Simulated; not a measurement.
# Geometry relaxation of Ga

System: Ga (P6₃/mmc, 2 atoms in the cell).
Method: DFT, LDA, PAW with the program's default frozen-core files, scalar-relativistic, no spin polarisation.

The structure was built on a prototype by a generator; it need not be a known phase. Its volume is 0.78 times that of the source entry. It belongs to a series of runs on one base structure; here: hcp relaxed under pressure, PAW files. Figures and captions count atoms from 1; the log counts them from 0 in places.

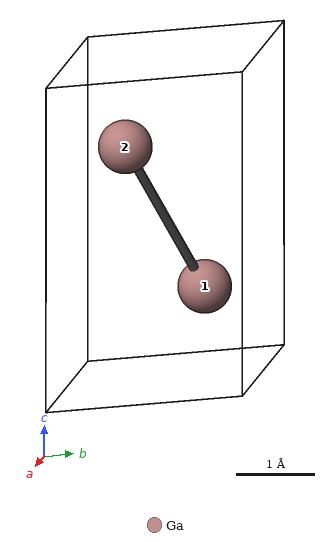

*The input geometry (ball-and-stick view of the cell of the calculation, seen slightly off an axis; atoms are numbered from 1 in the order of the input). An atom can appear more than once, as a periodic image.*

Near neighbours in the periodic cell (some may lie outside the picture): Ga has 12 Ga at 2.67 to 2.68 Å.

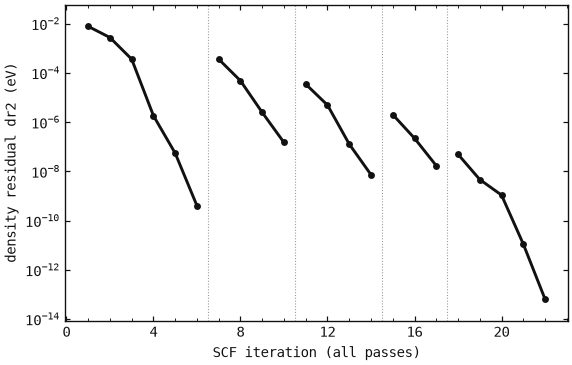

*Convergence of the self-consistent field: density residual dr2 against the SCF iteration. The dotted lines part the SCF passes of the relaxation: geometry steps, rejected trials and re-solves on a re-selected basis.*

The 5 passes take 3 to 6 iterations each, 22 in all.

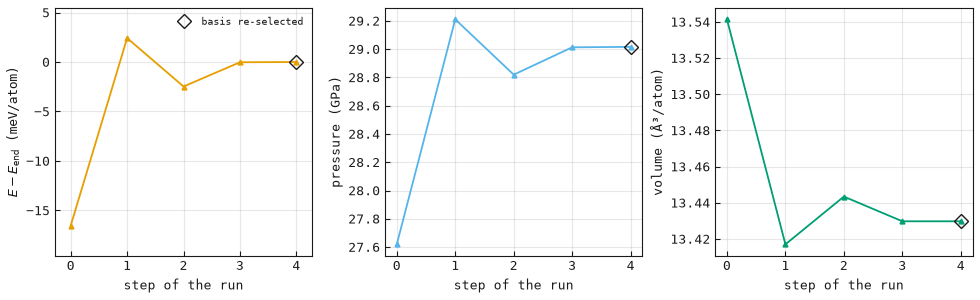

*Progress of the relaxation, step by step (the first geometry is step 0 here and step 1 in the log).*

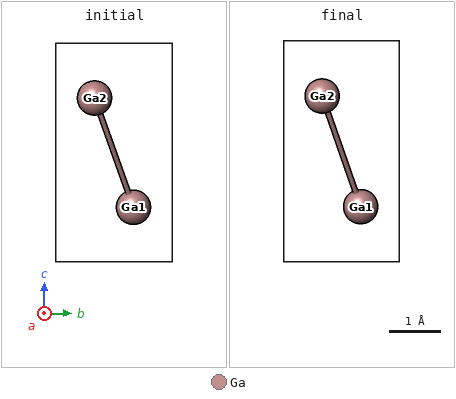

*Before (left) and after (right) the relaxation, at one scale (ball-and-stick view of the cell of the calculation, along the a axis).*

Over 3 geometry steps the energy rises by 16.5 meV per atom. All forces vanish by symmetry, so only the cell relaxes. Pressure: 27.62 GPa at the start and 29.02 GPa at the end. The atoms keep their places relative to the cell (all moves are under 0.005 Å). The drawn cell changes as follows: a = b 2.683 → 2.656 Å (−1.0 %), c 4.346 → 4.397 Å (+1.2 %); the volume changes by −0.8 %. Among the contacts that change: Ga1–Ga1 2.683 → 2.656 Å, Ga1–Ga2 2.668 → 2.680 Å. The space group stays P6_3/mmc (No. 194). A last SCF at the same geometry on a re-selected plane-wave basis shifts the energy by +0.0 meV per atom. (Atoms are counted from 1 in the order of the input.)

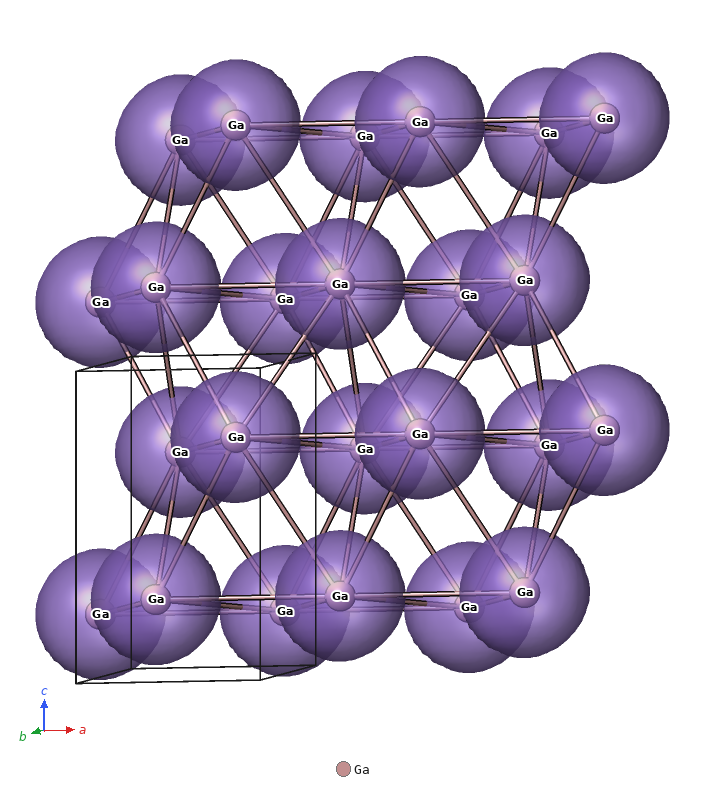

*Isosurface of the valence charge density (pseudo) at 0.5 e/Å³ (purple), seen at an oblique angle. Sticks mark near contacts. The outline is the cell set on symmetry axes.*

At this value the density breaks into separate islands; it holds about 80 % of the electrons treated as valence (semicore included). It is pinched off along the Ga–Ga (2.66 Å) contacts. On the grid the lowest density along these lines, outside the cores, is 0.28 e/Å³ (Ga–Ga, 2.66 Å). The fields are those of the smooth PAW valence density.

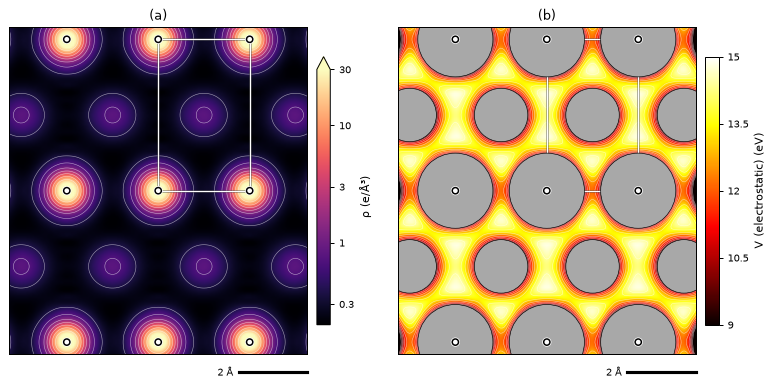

*(a) valence charge density (pseudo); (b) electrostatic potential (local pseudopotential plus Hartree) felt by an electron on the (100) plane of the conventional cell. Circles mark the nuclei in the plane (Ga). Grey discs, where drawn, cover atomic cores.*

Atoms in the plane: Ga. Ga–Ga (2.66 Å): ρ at the midpoint is about 0.29 e/Å³. Away from the nuclei the density in this plane falls to 0.2 e/Å³ at its lowest. Outside the cores the potential energy rises away from the atoms and is highest about 1.6 Å from the nearest atoms; outside the discs it spans about 5 eV, and its zero is arbitrary.

The input and output of the run follow.

### Input file
```yaml
crystal:
  lattice:
    - [2.6825602078, 0.0, 0.0]
    - [-1.3412801039, 2.3231652871, 0.0]
    - [0.0, 0.0, 4.3457475366]
  atoms:
    - { symbol: Ga, position: [0.3333333333, 0.6666666667, 0.25] }
    - { symbol: Ga, position: [0.6666666667, 0.3333333333, 0.75] }
kpoints:
  mp_grid: { grid: [16, 16, 9] }
scf:
  occupations: { method: fermi_dirac, width: 0.08 }
hamiltonian:
  xc: lda
  pseudopotentials: { kind: paw }
output:
  forces: true
  stress: true
  eigenvalues: true
  write_density: true
  write_potential: true
  elf: true
  volumetric_format: npy
relax:
  f_tol: 0.005
  max_steps: 40
  cell: { p_target: 29.0, stress_tol: 0.03 }
```

Run as:
```bash
dft run input.yaml --threads 1 --pin off --max-ram 3584MiB --backend cpu --events-out ev --progress --plain --runs-dir out
```

### Log
```
Engine: dft, x86_64-unknown-linux-gnu
Pseudopotentials: kind: paw
Pseudopotential: Ga, paw, valence charge 13, recommended cutoff 420 eV (normal), Ga.paw
Functional definition: SPW92
  exchange = slater_x
  correlation = pw_c
Crystal: 2 atoms, lattice volume = 27.083 Å³
Basis set: ecut = 420 eV, 549 PW (Γ)
Bands: 17, of which v1, the nominal top of the filled ones, is band 13 counted from 1 (12 counted from 0)
Symmetry: 24 space group operations
Space group: P63/mmc (ITA 194), of the structure as read, at distance tolerance 3.0e-5 Å
k-points: 150 of 2304
Non-local potential: Ga, projectors of the file, l = 0: 2, l = 1: 2, l = 2: 3, l = 3: 1
PAW form: soft (Blöchl's): semilocal exchange-correlation on the pseudo side does not see the compensation charge
PAW frozen core: Ga, regenerated for the run's functional, and the local potential with it (the file was generated under x = pbe(κ = 0.804, μ = 0.2195149727645171), c = pbe(β = 0.06672455060314922))
PAW one-centre angular grid: Ga, 590 points (default); XC on 64 Gauss nodes
Initial density: superposition of atomic densities (neutral atoms: chi_scale 0, normalization atom), corrected by the library's trained network
Initial wavefunctions: pseudopotential atomic-orbital guess
Functional: x = slater, c = lda
SCF iter   1: F=—  HF=-7413.353817 eV  |F-HF|=—  |Δ(HF+E_count)|=         —  Δρ=9.13e-3  dr2=7.72e-3  ethr=1.77e-3  ⟨swp⟩=5.1  Hψ=11871  notcnv=0
preconditioner: auto → none  [metal: Δε(μ)=0.051 eV  Ē_g=18.793 eV  σ=0.080 eV  W_gap=0.16  n_scr=8 (ndim 8)  ℏωp=36.4 eV  f_vac=0.000  D(μ)=0.61/eV (n_scr^D=2)  sad-step TF]
SCF iter   2: F=—  HF=-7413.351940 eV  |F-HF|=—  |Δ(HF+E_count)|=   1.88e-3  Δρ=4.59e-3  dr2=2.72e-3  ethr=2.97e-5  ⟨swp⟩=2.7  Hψ=5556  notcnv=0
SCF iter   3: F=—  HF=-7413.351365 eV  |F-HF|=—  |Δ(HF+E_count)|=   5.75e-4  Δρ=1.89e-3  dr2=3.58e-4  ethr=1.04e-5  ⟨swp⟩=2.0  Hψ=4393  notcnv=0
SCF iter   4: F=—  HF=-7413.351075 eV  |F-HF|=—  |Δ(HF+E_count)|=   2.91e-4  Δρ=1.58e-4  dr2=1.81e-6  ethr=1.38e-6  ⟨swp⟩=2.0  Hψ=4355  notcnv=0
SCF iter   5: F=—  HF=-7413.351077 eV  |F-HF|=—  |Δ(HF+E_count)|=   2.27e-6  Δρ=2.18e-5  dr2=5.42e-8  ethr=6.96e-9  ⟨swp⟩=2.0  Hψ=4495  notcnv=0
SCF iter   6: F=-7413.351077 eV  HF=-7413.351077 eV  |F-HF|=4.32e-10  |Δ(HF+E_count)|=   6.82e-8  Δρ=1.60e-6  dr2=3.99e-10  ethr=2.08e-10  ⟨swp⟩=9.2  Hψ=19070  notcnv=0
SCF 1 converged in 6 iterations: F = -7413.351077 eV  dr2 = 3.99e-10
  greatest PAW one-centre occupation: 0.994 electrons in one spin orbital (limit 2), on the Ga atom at site 1 (counted from 0), in its partial waves of l = 2
relax step   1: F+E_penalty+E_count = -7413.35107678 eV  Δ(F+E_penalty+E_count) = +0.000e0 eV  max|allowed force component| = 8.327e-17 eV/Å  Δτ_max = 0.0000 Å  P = +27.619 GPa  Ω = 27.083 Å³  (6 SCF iters, dr2 threshold 1.00e-7 eV, accepted)
Crystal: 2 atoms, lattice volume = 26.834 Å³
Initial density: handed on by an earlier stage of this run
Initial wavefunctions: those handed on with the density
iter 1 solved again at ethr=1.38e-6 eV; its pass at ethr=3.10e-3 eV (dr2=3.59e-4 eV) is discarded
SCF iter   1: F=—  HF=-7413.313315 eV  |F-HF|=—  |Δ(HF+E_count)|=         —  Δρ=1.15e-3  dr2=3.58e-4  ethr=1.38e-6  ⟨swp⟩=2.2  Hψ=15572  notcnv=0
preconditioner: auto → none  [metal: Δε(μ)=0.087 eV  Ē_g=18.878 eV  σ=0.080 eV  W_gap=0.27  n_scr=2 (ndim 8)  ℏωp=36.6 eV  f_vac=0.000  D(μ)=0.51/eV (n_scr^D=2)]
SCF iter   2: F=—  HF=-7413.313195 eV  |F-HF|=—  |Δ(HF+E_count)|=   1.21e-4  Δρ=4.55e-4  dr2=4.76e-5  ethr=1.38e-6  ⟨swp⟩=2.0  Hψ=4396  notcnv=0
SCF iter   3: F=—  HF=-7413.313181 eV  |F-HF|=—  |Δ(HF+E_count)|=   1.35e-5  Δρ=1.15e-4  dr2=2.46e-6  ethr=1.83e-7  ⟨swp⟩=2.0  Hψ=4337  notcnv=0
SCF iter   4: F=-7413.313178 eV  HF=-7413.313178 eV  |F-HF|=5.78e-8  |Δ(HF+E_count)|=   2.71e-6  Δρ=4.24e-5  dr2=1.48e-7  ethr=7.69e-10  ⟨swp⟩=6.6  Hψ=18342  notcnv=0
SCF 2 converged in 4 iterations: F = -7413.313178 eV  dr2 = 1.48e-7
relax step   2: F+E_penalty+E_count = -7413.31317850 eV  Δ(F+E_penalty+E_count) = +3.790e-2 eV  max|allowed force component| = 3.701e-17 eV/Å  Δτ_max = 0.0000 Å  P = +29.211 GPa  Ω = 26.834 Å³  energy of the carried Pulay correction = +5.327e-5 eV  (4 SCF iters, dr2 threshold 2.00e-7 eV, accepted)
Crystal: 2 atoms, lattice volume = 26.887 Å³
iter 1 solved again at ethr=1.31e-7 eV; its pass at ethr=3.10e-3 eV (dr2=3.40e-5 eV) is discarded
SCF iter   1: F=—  HF=-7413.322981 eV  |F-HF|=—  |Δ(HF+E_count)|=         —  Δρ=3.61e-4  dr2=3.47e-5  ethr=1.31e-7  ⟨swp⟩=3.1  Hψ=14985  notcnv=0
preconditioner: auto → none  [metal: Δε(μ)=0.066 eV  Ē_g=18.885 eV  σ=0.080 eV  W_gap=0.20  n_scr=2 (ndim 8)  ℏωp=36.5 eV  f_vac=0.000  D(μ)=0.53/eV (n_scr^D=2)]
SCF iter   2: F=—  HF=-7413.322970 eV  |F-HF|=—  |Δ(HF+E_count)|=   1.14e-5  Δρ=1.38e-4  dr2=4.89e-6  ethr=1.31e-7  ⟨swp⟩=1.0  Hψ=2565  notcnv=0
SCF iter   3: F=—  HF=-7413.322968 eV  |F-HF|=—  |Δ(HF+E_count)|=   1.67e-6  Δρ=3.05e-5  dr2=1.27e-7  ethr=7.69e-10  ⟨swp⟩=6.3  Hψ=17540  notcnv=0
SCF iter   4: F=-7413.322968 eV  HF=-7413.322968 eV  |F-HF|=2.74e-10  |Δ(HF+E_count)|=   1.44e-7  Δρ=8.70e-6  dr2=7.27e-9  ethr=4.87e-10  ⟨swp⟩=8.9  Hψ=18695  notcnv=0
SCF 3 converged in 4 iterations: F = -7413.322968 eV  dr2 = 7.27e-9
relax step   3: F+E_penalty+E_count = -7413.32296807 eV  Δ(F+E_penalty+E_count) = -9.790e-3 eV  max|allowed force component| = 1.295e-16 eV/Å  Δτ_max = 0.0000 Å  P = +28.819 GPa  Ω = 26.887 Å³  energy of the carried Pulay correction = +3.230e-5 eV  (4 SCF iters, dr2 threshold 2.00e-7 eV, accepted)
Crystal: 2 atoms, lattice volume = 26.860 Å³
iter 1 solved again at ethr=8.36e-9 eV; its pass at ethr=3.10e-3 eV (dr2=2.17e-6 eV) is discarded
SCF iter   1: F=—  HF=-7413.318065 eV  |F-HF|=—  |Δ(HF+E_count)|=         —  Δρ=8.64e-5  dr2=2.01e-6  ethr=8.36e-9  ⟨swp⟩=3.2  Hψ=14949  notcnv=0
preconditioner: auto → none  [metal: Δε(μ)=0.049 eV  Ē_g=18.888 eV  σ=0.080 eV  W_gap=0.15  n_scr=2 (ndim 8)  ℏωp=36.5 eV  f_vac=0.000  D(μ)=0.53/eV (n_scr^D=2)]
SCF iter   2: F=—  HF=-7413.318065 eV  |F-HF|=—  |Δ(HF+E_count)|=   7.85e-7  Δρ=2.90e-5  dr2=2.20e-7  ethr=7.75e-9  ⟨swp⟩=2.1  Hψ=4510  notcnv=0
SCF iter   3: F=-7413.318064 eV  HF=-7413.318065 eV  |F-HF|=4.23e-8  |Δ(HF+E_count)|=   1.05e-7  Δρ=9.19e-6  dr2=1.69e-8  ethr=7.69e-10  ⟨swp⟩=8.0  Hψ=16560  notcnv=0
SCF 4 converged in 3 iterations: F = -7413.318064 eV  dr2 = 1.69e-8
relax step   4: F+E_penalty+E_count = -7413.31806450 eV  Δ(F+E_penalty+E_count) = +4.904e-3 eV  max|allowed force component| = 7.401e-17 eV/Å  Δτ_max = 0.0000 Å  P = +29.013 GPa  Ω = 26.860 Å³  energy of the carried Pulay correction = +4.130e-5 eV  (3 SCF iters, dr2 threshold 2.00e-7 eV, accepted)
Initial wavefunctions: pseudopotential atomic-orbital guess (no wavefunctions were taken with the density)
iter 1 solved again at ethr=1.56e-8 eV; its pass at ethr=3.10e-3 eV (dr2=4.05e-6 eV) is discarded
SCF iter   1: F=—  HF=-7413.318017 eV  |F-HF|=—  |Δ(HF+E_count)|=         —  Δρ=2.07e-5  dr2=4.91e-8  ethr=1.56e-8  ⟨swp⟩=3.1  Hψ=19419  notcnv=0
preconditioner: auto → none  [metal: Δε(μ)=0.049 eV  Ē_g=18.889 eV  σ=0.080 eV  W_gap=0.15  n_scr=2 (ndim 8)  ℏωp=36.5 eV  f_vac=0.000  D(μ)=0.53/eV (n_scr^D=2)]
SCF iter   2: F=—  HF=-7413.318017 eV  |F-HF|=—  |Δ(HF+E_count)|=   1.03e-7  Δρ=7.68e-6  dr2=4.63e-9  ethr=1.89e-10  ⟨swp⟩=2.5  Hψ=4532  notcnv=0
SCF iter   3: F=—  HF=-7413.318017 eV  |F-HF|=—  |Δ(HF+E_count)|=  4.56e-10  Δρ=2.96e-6  dr2=1.08e-9  ethr=1.78e-11  ⟨swp⟩=2.0  Hψ=4213  notcnv=0
SCF iter   4: F=—  HF=-7413.318017 eV  |F-HF|=—  |Δ(HF+E_count)|=  8.19e-10  Δρ=5.16e-7  dr2=1.11e-11  ethr=4.16e-12  ⟨swp⟩=2.0  Hψ=4505  notcnv=0
SCF iter   5: F=-7413.318017 eV  HF=-7413.318017 eV  |F-HF|=0.00e0  |Δ(HF+E_count)|=  2.36e-11  Δρ=3.48e-8  dr2=6.43e-14  ethr=1.00e-12  ⟨swp⟩=5.0  Hψ=10560  notcnv=0
SCF 5 converged in 5 iterations: F = -7413.318017 eV  dr2 = 6.43e-14
relax step   5: F+E_penalty+E_count = -7413.31801708 eV  Δ(F+E_penalty+E_count) = +4.742e-5 eV  max|allowed force component| = 3.701e-17 eV/Å  Δτ_max = 0.0000 Å  P = +29.016 GPa  Ω = 26.860 Å³  stress off target by 2.13e-2 GPa  SCF on the basis re-selected at this cell (its energy is not comparable with the rows above)  (5 SCF iters)
basis re-selected at this cell: Δ(F+E_penalty+E_count) = +4.742e-5 eV, ΔP = +0.003 GPa vs the last step (what re-selecting the basis moved, of the pressure what is left beyond the Pulay correction that the steps carried, after the strain that the cell walked since its last selection, with what the two solves' SCF thresholds leave and, on support functions, any second-order correction that the steps lacked; it is no measure of the basis error at this ecutwfc). This SCF's stress stands 2.13e-2 GPa from its target on what of the cell is left free (relax.cell.stress_tol is 3.00e-2 GPa) and its largest allowed force component is 3.70e-17 eV/Å (relax.f_tol is 5.00e-3 eV/Å): within both
SCF converged after 5 iterations
Free energy (F): -7413.318017 eV
Harris-Foulkes:  -7413.318017 eV  (|F-HF|=0.00e0)
Internal energy: -7413.306535 eV  (E = F + TS)
E sigma→0 (E₀):  -7413.312276 eV
Entropy (-TS):   -0.011482 eV (-5.741 meV/atom)
Fermi energy:    14.855473 eV
--- Per-component energies (eV) ---
  E_band       = 43.864298
  E_kinetic    = 239.494238
  E_local      = -3067.937215  (includes V_loc(G=0)·N_el)
  E_nonlocal   = 849.043267
  E_hartree    = 1481.354214
  E_xc         = -143.555068
  E_vxc        = -124.483871  (∫ρ·V_xc dr)
  E_paw        = -3818.313495  (= ΣΔE_a)
  E_vpaw       = -814.960298  (= ΣTr[D̂ρ^β])
  E_aug_tail   = -0.000264  (compensation charges beyond the density's cutoff)
  E_ewald      = -2956.849172
  E_core_change = 3.456960  (= ΣΔE_core)
  E_smearing   = -0.011482  (= −TS)
  E_closure    = -0.000000  (closes the sum)
  Σ components = -7413.318017   (vs F -7413.318017, Δ=0.00e0)
--- Forces (eV/Å), atoms counted from 1 ---
  atom   1  Ga     0.00000000    -0.00000000     0.00000000
  atom   2  Ga     0.00000000     0.00000000     0.00000000
  max |Σ_I F_I| component: 2.78e-17 eV/Å
--- Stress (GPa, compression-positive) ---
       29.021271       0.000000       0.000000
       -0.000000      29.021271       0.000000
        0.000000       0.000000      29.005513
  P = ⅓ Tr σ = 29.0160 GPa (290.160 kbar)
--- Band table (eV; the first three rows and the last of 150) ---
  k-point 0: bands = ["-1.0257", "-0.7498", "-0.6987", "-0.6987", "-0.6452", "-0.6452", "-0.5307", "-0.5307", "-0.2600", "-0.2600", "0.6884", "8.8494", "9.2523", "27.7293", "27.7293", "29.9208", "29.9208"]
  k-point 1: bands = ["-1.0160", "-0.7538", "-0.7057", "-0.7057", "-0.6511", "-0.6511", "-0.5139", "-0.5139", "-0.2639", "-0.2639", "0.7885", "7.3033", "10.9846", "27.8237", "27.8237", "28.7460", "29.9529"]
  k-point 2: bands = ["-0.9882", "-0.7693", "-0.7181", "-0.7181", "-0.6668", "-0.6668", "-0.4734", "-0.4734", "-0.2763", "-0.2763", "1.0928", "5.7641", "13.0817", "25.9441", "28.1015", "28.1015", "30.0134"]
  k-point 149: bands = ["-0.8830", "-0.8811", "-0.7398", "-0.6808", "-0.5907", "-0.5645", "-0.4875", "-0.4797", "-0.2519", "-0.2402", "11.1012", "11.8896", "12.8977", "13.4262", "13.7134", "14.3439", "25.2977"]
--- Relaxed structure (4 steps of the walk, 4 accepted, 1 SCFs on fresh bases) ---
  F+E_penalty+E_count = -7413.31801708 eV   max|allowed force component| = 3.701e-17 eV/Å   (the final SCF, on the basis selected at the relaxed cell)
  cell:  # Å, volume = 26.8595 Å³
    - [2.655876129276304, 0.0, 0.0]
    - [-1.327938064638152, 2.3000561972579634, 0.0]
    - [0.0, 0.0, 4.396955842909953]
  atoms:
    - { symbol: Ga, position: [0.33333333333333337, 0.6666666666666667, 0.25] }
    - { symbol: Ga, position: [0.6666666666666667, 0.33333333333333337, 0.7499999999999998] }
```

### Trajectory as extended XYZ (Å, eV, eV/Å), 5 frames, from step=1 to step=5
```
2
Lattice="2.6826 0.0000 0.0000 -1.3413 2.3232 0.0000 0.0000 0.0000 4.3457" Properties=species:S:1:pos:R:3:forces:R:3 step=1 energy=-7413.35108 pressure_GPa=27.62
Ga    0.0000    1.5488    1.0864    0.0000   0.0000   0.0000
Ga    1.3413    0.7744    3.2593    0.0000   0.0000   0.0000
2
Lattice="2.6590 0.0000 0.0000 -1.3295 2.3027 0.0000 0.0000 0.0000 4.3825" Properties=species:S:1:pos:R:3:forces:R:3 step=2 energy=-7413.31318 pressure_GPa=29.21
Ga    0.0000    1.5352    1.0956    0.0000   0.0000   0.0000
Ga    1.3295    0.7676    3.2869    0.0000   0.0000   0.0000
2
Lattice="2.6558 0.0000 0.0000 -1.3279 2.3000 0.0000 0.0000 0.0000 4.4017" Properties=species:S:1:pos:R:3:forces:R:3 step=3 energy=-7413.32297 pressure_GPa=28.82
Ga    0.0000    1.5333    1.1004    0.0000   0.0000   0.0000
Ga    1.3279    0.7667    3.3013    0.0000   0.0000   0.0000
2
Lattice="2.6559 0.0000 0.0000 -1.3279 2.3001 0.0000 0.0000 0.0000 4.3970" Properties=species:S:1:pos:R:3:forces:R:3 step=4 energy=-7413.31806 pressure_GPa=29.01
Ga    0.0000    1.5334    1.0992    0.0000   0.0000   0.0000
Ga    1.3279    0.7667    3.2977    0.0000   0.0000   0.0000
2
Lattice="2.6559 0.0000 0.0000 -1.3279 2.3001 0.0000 0.0000 0.0000 4.3970" Properties=species:S:1:pos:R:3:forces:R:3 step=5 energy=-7413.31802 pressure_GPa=29.02
Ga    0.0000    1.5334    1.0992    0.0000   0.0000   0.0000
Ga    1.3279    0.7667    3.2977    0.0000   0.0000   0.0000
```

### Key numbers

| quantity | value |
| --- | --- |
| outcome | converged |
| space group (tolerance 0.01 Å) | P6₃/mmc (194) |
| electrons treated | 26 |
| free energy | −7413.3180 eV |
| Fermi energy | 14.855 eV |
| pressure | 29.02 GPa |
| final volume | 26.86 Å³ |
| largest force (length of the vector) at the end | under 0.001 eV/Å |
| final cell | a = 2.656 Å, b = 2.656 Å, c = 4.397 Å, α = 90.00°, β = 90.00°, γ = 120.00° |
| hardware | 1 thread of Intel Xeon (Granite Rapids), 32 GiB of memory available, shared host |
| wall time | 9.8 s |
| peak memory | 0.41 GiB |

### Notes

The cell was relaxed to the target pressure of the input; what is minimised is then the enthalpy E + pV.
